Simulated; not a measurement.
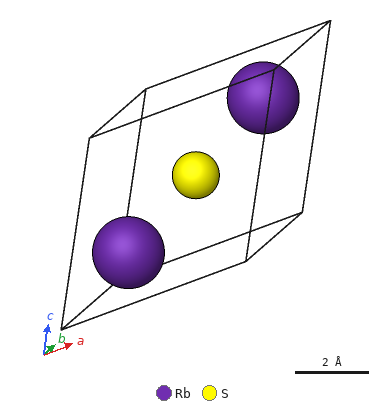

Crystal structure, spheres-only style, seen slightly off an axis. Thin lines show the simulation cell, with boundary atoms drawn in all their periodic places.

This input was run:
```yaml
crystal:
  lattice:
    - [0.0, 3.9130031951, 3.9130031951]
    - [3.9130031951, 0.0, 3.9130031951]
    - [3.9130031951, 3.9130031951, 0.0]
  atoms:
    - { symbol: Rb, position: [0.75, 0.75, 0.75] }
    - { symbol: Rb, position: [0.25, 0.25, 0.25] }
    - { symbol: S, position: [0.5, 0.5, 0.5] }
basis:
  ecutwfc: 420
kpoints:
  mp_grid: { grid: [6, 6, 6] }
  band_path:
    path:
      - [[0.0, 0.0, 0.0], [0.5, 0.0, 0.5], [0.625, 0.25, 0.625]]
      - [[0.375, 0.375, 0.75], [0.0, 0.0, 0.0], [0.5, 0.5, 0.5], [0.5, 0.25, 0.75], [0.5, 0.0, 0.5]]
    npoints: 14
hamiltonian:
  xc: pbe
scf:
  occupations: { method: gaussian, width: 0.02 }
  n_extra_bands: 7
output:
  forces: true
  stress: true
  eigenvalues: true
  populations: true
  dos: { projected: true, de: 0.02, nscf_kmesh: { grid: [9, 9, 9] } }
  bader: true
  write_density: true
  write_potential: true
  elf: true
  volumetric_format: npy
```
Run as:
```sh
dft run input.yaml --threads 1 --pin off --max-ram 2048MiB --backend cpu --events-out ev --progress --plain --runs-dir out
```

Theory: DFT PBE, scalar-relativistic, plane waves, PAW. Numerical settings: an energy cutoff of 420 eV, a 6×6×6 mesh of k-points, Gaussian smearing of 0.02 eV, no spin polarisation.

> What net charge does each kind of atom have (Bader)?

Rb +0.75 e; S -1.50 e. The transfer is large, as in an ionic solid.

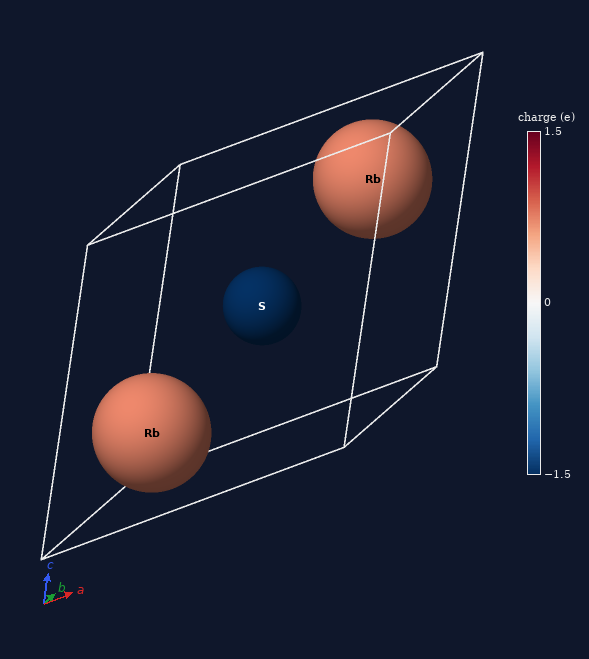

The atoms coloured by those charges.

The structure comes from a structure type filled with these elements by a generator (whether the compound takes this form wasn't checked). Earlier steps of the study may have refined or changed the cell and positions. It went into a calculation with the program.

Timing: the PBE single point behind this (3 atoms in its input) took 17 s (wall time) on one thread of Arm Neoverse V2, with a peak memory of 0.37 GiB. The host was shared, so the time is rough. The program was a development build.
